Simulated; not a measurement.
System: HfO₃, space group P2_1/m (No. 11) (cell built by us, not taken from a database).

Input file:
```
crystal:
  lattice:
    - [4.0844452609, 0.0, 0.0490195706]
    - [0.0, 3.2383576773, 0.0]
    - [-0.8697825272, 0.0, 7.8487562416]
  atoms:
    - { symbol: Hf, position: [0.2780131998, 0.75, 0.6478735618] }
    - { symbol: Hf, position: [0.7219868002, 0.25, 0.3521264382] }
    - { symbol: O, position: [0.8773455394, 0.75, 0.2010264749] }
    - { symbol: O, position: [0.1226544606, 0.25, 0.7989735251] }
    - { symbol: O, position: [0.2420917323, 0.25, 0.4579619055] }
    - { symbol: O, position: [0.7579082677, 0.75, 0.5420380945] }
    - { symbol: O, position: [0.4903536051, 0.25, 0.7994497701] }
    - { symbol: O, position: [0.5096463949, 0.75, 0.2005502299] }
basis:
  ecutwfc: 420
kpoints:
  mp_grid: { grid: [6, 8, 4] }
hamiltonian:
  xc: pbe
scf:
  occupations: { method: fixed }
output:
  eigenvalues: true
phonons:
  method: dfpt
  dielectric: true
  rigid_motions: translations
  eigenvectors: true
```

Command:
```bash
dft run input.yaml --threads 4 --pin off --max-ram 12288MiB --backend cpu --events-out ev --progress --plain --runs-dir out
```

Method: optical phonons of an insulator on the approach to the zone centre along x, y and z with the field of polar modes, imaginary frequencies are negative; plane waves with PAW datasets. Level: PBE, no spin polarisation.

wave cutoff 420 eV; k mesh 6×8×4; occupations fixed; pressure 0 GPa.

What does the calculation give for the polar optical modes, transverse and longitudinal, for each direction of approach to the zone centre?

Along x the polar lines lie at 320.3, 380.8, 403.7, 547.5, 574.7 cm⁻¹; along y the polar lines lie at 382.8, 403.7, 560.7, 574.7 cm⁻¹; along z the polar lines lie at 320.3, 380.8, 382.8, 439.6, 601.4, 881.2 cm⁻¹ (lines above 2 % of the strongest).

```json
{"at": "x", "frequency (cm⁻¹)": "98.1", "dipole strength ((D/Å)²/amu)": "0"}
{"at": "x", "frequency (cm⁻¹)": "104.5", "dipole strength ((D/Å)²/amu)": "0"}
{"at": "x", "frequency (cm⁻¹)": "164.7", "dipole strength ((D/Å)²/amu)": "0"}
{"at": "x", "frequency (cm⁻¹)": "170.6", "dipole strength ((D/Å)²/amu)": "0.108"}
{"at": "x", "frequency (cm⁻¹)": "174.7", "dipole strength ((D/Å)²/amu)": "0"}
{"at": "x", "frequency (cm⁻¹)": "320.3", "dipole strength ((D/Å)²/amu)": "36.7"}
{"at": "x", "frequency (cm⁻¹)": "351.7", "dipole strength ((D/Å)²/amu)": "0.002"}
{"at": "x", "frequency (cm⁻¹)": "354.8", "dipole strength ((D/Å)²/amu)": "0"}
{"at": "x", "frequency (cm⁻¹)": "364.1", "dipole strength ((D/Å)²/amu)": "0"}
{"at": "x", "frequency (cm⁻¹)": "380.8", "dipole strength ((D/Å)²/amu)": "5.48"}
{"at": "x", "frequency (cm⁻¹)": "403.7", "dipole strength ((D/Å)²/amu)": "4.64"}
{"at": "x", "frequency (cm⁻¹)": "413.5", "dipole strength ((D/Å)²/amu)": "0"}
{"at": "x", "frequency (cm⁻¹)": "416.2", "dipole strength ((D/Å)²/amu)": "0.045"}
{"at": "x", "frequency (cm⁻¹)": "419.4", "dipole strength ((D/Å)²/amu)": "0"}
{"at": "x", "frequency (cm⁻¹)": "450.2", "dipole strength ((D/Å)²/amu)": "0"}
{"at": "x", "frequency (cm⁻¹)": "484.2", "dipole strength ((D/Å)²/amu)": "0"}
{"at": "x", "frequency (cm⁻¹)": "547.5", "dipole strength ((D/Å)²/amu)": "26.6"}
{"at": "x", "frequency (cm⁻¹)": "574.7", "dipole strength ((D/Å)²/amu)": "3.38"}
{"at": "x", "frequency (cm⁻¹)": "581.0", "dipole strength ((D/Å)²/amu)": "0"}
{"at": "x", "frequency (cm⁻¹)": "877.4", "dipole strength ((D/Å)²/amu)": "0.771"}
{"at": "x", "frequency (cm⁻¹)": "880.9", "dipole strength ((D/Å)²/amu)": "0"}
{"at": "y", "frequency (cm⁻¹)": "98.1", "dipole strength ((D/Å)²/amu)": "0"}
{"at": "y", "frequency (cm⁻¹)": "104.5", "dipole strength ((D/Å)²/amu)": "0"}
{"at": "y", "frequency (cm⁻¹)": "164.7", "dipole strength ((D/Å)²/amu)": "0"}
{"at": "y", "frequency (cm⁻¹)": "166.3", "dipole strength ((D/Å)²/amu)": "0.566"}
{"at": "y", "frequency (cm⁻¹)": "174.7", "dipole strength ((D/Å)²/amu)": "0"}
{"at": "y", "frequency (cm⁻¹)": "351.7", "dipole strength ((D/Å)²/amu)": "0"}
{"at": "y", "frequency (cm⁻¹)": "354.8", "dipole strength ((D/Å)²/amu)": "0"}
{"at": "y", "frequency (cm⁻¹)": "364.1", "dipole strength ((D/Å)²/amu)": "0"}
{"at": "y", "frequency (cm⁻¹)": "372.0", "dipole strength ((D/Å)²/amu)": "0.279"}
{"at": "y", "frequency (cm⁻¹)": "382.8", "dipole strength ((D/Å)²/amu)": "25.8"}
{"at": "y", "frequency (cm⁻¹)": "403.7", "dipole strength ((D/Å)²/amu)": "4.65"}
{"at": "y", "frequency (cm⁻¹)": "413.5", "dipole strength ((D/Å)²/amu)": "0"}
{"at": "y", "frequency (cm⁻¹)": "416.8", "dipole strength ((D/Å)²/amu)": "0.422"}
{"at": "y", "frequency (cm⁻¹)": "419.4", "dipole strength ((D/Å)²/amu)": "0"}
{"at": "y", "frequency (cm⁻¹)": "450.2", "dipole strength ((D/Å)²/amu)": "0"}
{"at": "y", "frequency (cm⁻¹)": "484.2", "dipole strength ((D/Å)²/amu)": "0"}
{"at": "y", "frequency (cm⁻¹)": "560.7", "dipole strength ((D/Å)²/amu)": "41.9"}
{"at": "y", "frequency (cm⁻¹)": "574.7", "dipole strength ((D/Å)²/amu)": "3.37"}
{"at": "y", "frequency (cm⁻¹)": "581.0", "dipole strength ((D/Å)²/amu)": "0"}
{"at": "y", "frequency (cm⁻¹)": "877.4", "dipole strength ((D/Å)²/amu)": "0.771"}
{"at": "y", "frequency (cm⁻¹)": "880.9", "dipole strength ((D/Å)²/amu)": "0"}
{"at": "z", "frequency (cm⁻¹)": "98.1", "dipole strength ((D/Å)²/amu)": "0"}
{"at": "z", "frequency (cm⁻¹)": "104.5", "dipole strength ((D/Å)²/amu)": "0"}
{"at": "z", "frequency (cm⁻¹)": "164.7", "dipole strength ((D/Å)²/amu)": "0"}
{"at": "z", "frequency (cm⁻¹)": "166.3", "dipole strength ((D/Å)²/amu)": "0.566"}
{"at": "z", "frequency (cm⁻¹)": "174.7", "dipole strength ((D/Å)²/amu)": "0"}
{"at": "z", "frequency (cm⁻¹)": "320.3", "dipole strength ((D/Å)²/amu)": "36.7"}
{"at": "z", "frequency (cm⁻¹)": "351.7", "dipole strength ((D/Å)²/amu)": "0.002"}
{"at": "z", "frequency (cm⁻¹)": "354.8", "dipole strength ((D/Å)²/amu)": "0"}
{"at": "z", "frequency (cm⁻¹)": "364.1", "dipole strength ((D/Å)²/amu)": "0"}
{"at": "z", "frequency (cm⁻¹)": "380.8", "dipole strength ((D/Å)²/amu)": "5.48"}
{"at": "z", "frequency (cm⁻¹)": "382.8", "dipole strength ((D/Å)²/amu)": "25.8"}
{"at": "z", "frequency (cm⁻¹)": "413.5", "dipole strength ((D/Å)²/amu)": "0"}
{"at": "z", "frequency (cm⁻¹)": "416.7", "dipole strength ((D/Å)²/amu)": "0.413"}
{"at": "z", "frequency (cm⁻¹)": "419.4", "dipole strength ((D/Å)²/amu)": "0"}
{"at": "z", "frequency (cm⁻¹)": "439.6", "dipole strength ((D/Å)²/amu)": "3.12"}
{"at": "z", "frequency (cm⁻¹)": "450.2", "dipole strength ((D/Å)²/amu)": "0"}
{"at": "z", "frequency (cm⁻¹)": "484.2", "dipole strength ((D/Å)²/amu)": "0"}
{"at": "z", "frequency (cm⁻¹)": "581.0", "dipole strength ((D/Å)²/amu)": "0"}
```
(the first 60 of 63 rows)

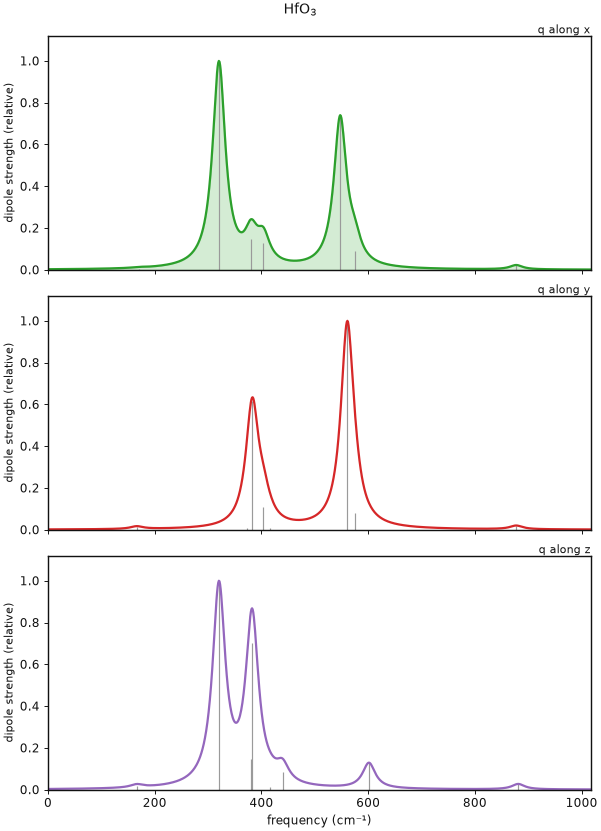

Lines are broadened by Lorentzians of 29 cm⁻¹ full width; each panel is scaled to its strongest line.

Caveats: weakly bound, no dispersion correction.

Run time: the PBE phonon run behind this took 4.6 min of wall time on 4 threads of AMD EPYC 7R43 (Zen 3), with a peak memory of 2.4 GiB. The host was shared, and the program was a development build.
